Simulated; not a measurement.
System: rocksalt CsH, space group Fm-3m (No. 225), 2 atoms in the primitive cell, relaxed with r2SCAN; unstrained, cubic a = 6.379 Å. The cell is strained biaxially in the xy plane; the length along z is relaxed again with r2SCAN. Points keep the names of the unstrained cell; those that the strain makes unlike carry their directions on the cubic axes x, y, z. Computed with an electronic-structure code: PBE, built-in PAW set, no spin polarisation, no spin-orbit coupling, 8×8×8 k mesh, 420 eV cutoff, Fermi-Dirac smearing of 0.02 eV.

At 0 % the lowest conduction levels at the points plotted lie 2.33 eV (L), 3.21 eV (X [001]), 3.21 eV (X [100]/[010]) and 5.24 eV (Γ) above the valence top at L.

How does each level move from −1.5 % to +4.51 %?

Answer. L rises by 0.09 eV, X [001] rises by 0.05 eV, X [100]/[010] rises by 0.24 eV and Γ goes from 5.18 through a maximum of 5.24 eV near 0 % to 5.15 eV. Unstrained, the X points are equivalent. At +4.51 % the lowest conduction level is 3.24 eV at X [001] and 3.39 eV at X [100]/[010] above the valence top, a splitting of 0.15 eV, or 33 meV for each 1 % of strain on average. The lowest is the one at L, over the whole range, so among these points the gap stays direct.

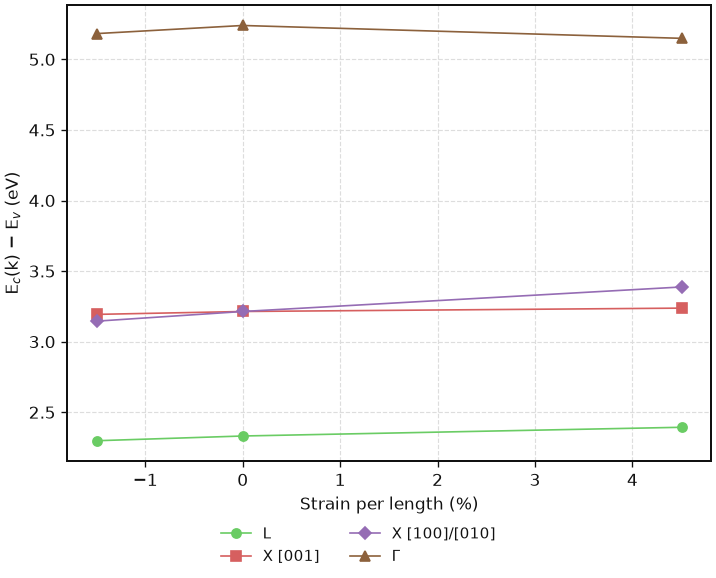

Lowest conduction level at each named k point, counted from the valence-band top at L.

```csv
strain,L (eV),X [001] (eV),X [100]/[010] (eV),Γ (eV)
−1.5 %,2.30,3.19,3.15,5.18
0 %,2.33,3.21,3.21,5.24
+4.51 %,2.39,3.24,3.39,5.15
```

Spin-orbit coupling is left out, which matters for Cs. LDA, GGA and most meta-GGA functionals understate gaps.

Run times: 3 timed runs behind this (PBE single point; inputs of 2 atoms) took 1.5 to 3.8 s of wall time each, on 2 to 4 threads of Arm Neoverse N1 (where recorded). Launch command of the longest: `dft run input.yaml --threads 4 --pin off --max-ram 3686MiB --backend cpu --events-out ev --progress --plain --runs-dir out`. Some hosts were shared, and the program was a development build.
